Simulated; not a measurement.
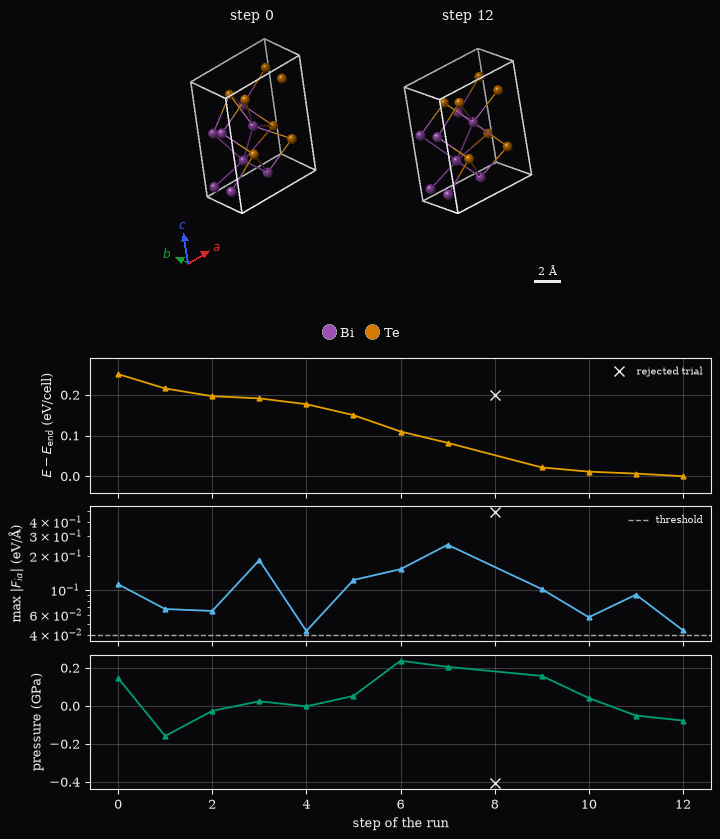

First and last geometry of a relaxation of crystalline Bi8Te7 (a generated structure, set up in P1) (coarse preliminary run), with the history of the run. The picture is a ball-and-stick view of the cell of the calculation, reduced to other axes (origin shifted), seen slightly off an axis. Lengths and directions refer to the drawn axes.

Case: 1 of 8 Te atoms taken out at random, relaxed further on a centred mesh.

Method: DFT PBE, scalar-relativistic, plane waves, PAW. Settings: plane-wave cutoff 420 eV; k-point mesh 3 × 3 × 3; occupations gaussian; smearing width 0.1 eV; no spin polarisation; cell and atoms relaxed; force threshold 0.04 eV/Å; at most 25 steps.

### What do the curves and the structures tell?

The run was cut off at its time limit before the relaxation converged, so the last structure is only a point on the way. The energy falls by 0.251 eV per cell of the calculation in 11 accepted moves (12 points after the start). Largest force component: 0.11 eV/Å at the start, 0.044 eV/Å at the end. The pressure goes from 0.15 to −0.08 GPa. The line search rejected the trial step at point 8 of the run, counted from 0. The atom that moves furthest relative to the cell is a Bi atom (0.80 Å along [1 −1 1]). By element the largest moves are Bi 0.80 Å, Te 0.51 Å. Cell: a 8.662 → 8.405 Å (−3.0 %), b 8.724 → 8.566 Å (−1.8 %), c 9.312 → 9.146 Å (−1.8 %), α 63.8° → 67.7°, β 62.8° → 67.2°, γ 62.2° → 64.1°. Volume −0.4 %. Among the contacts that change: Bi–Te 4.279 → 3.124 Å, Bi–Te 4.120 → 3.193 Å, Bi–Te 3.463 → 4.028 Å, Bi–Te 3.436 → 3.969 Å. New near contacts form, among them: Bi–Te (4.12 → 3.19 Å), Bi–Te (4.28 → 3.12 Å). Bond angles that change, for instance: Bi–Te–Bi 58.7° → 89.7°, Bi–Te–Bi 116.3° → 87.4°, Te–Bi–Te 140.5° → 168.3°. The space group stays P1 (No. 1). Cost: 11 min on 4 threads of Arm Neoverse V1, with other jobs on the host, peak memory 2.1 GiB.
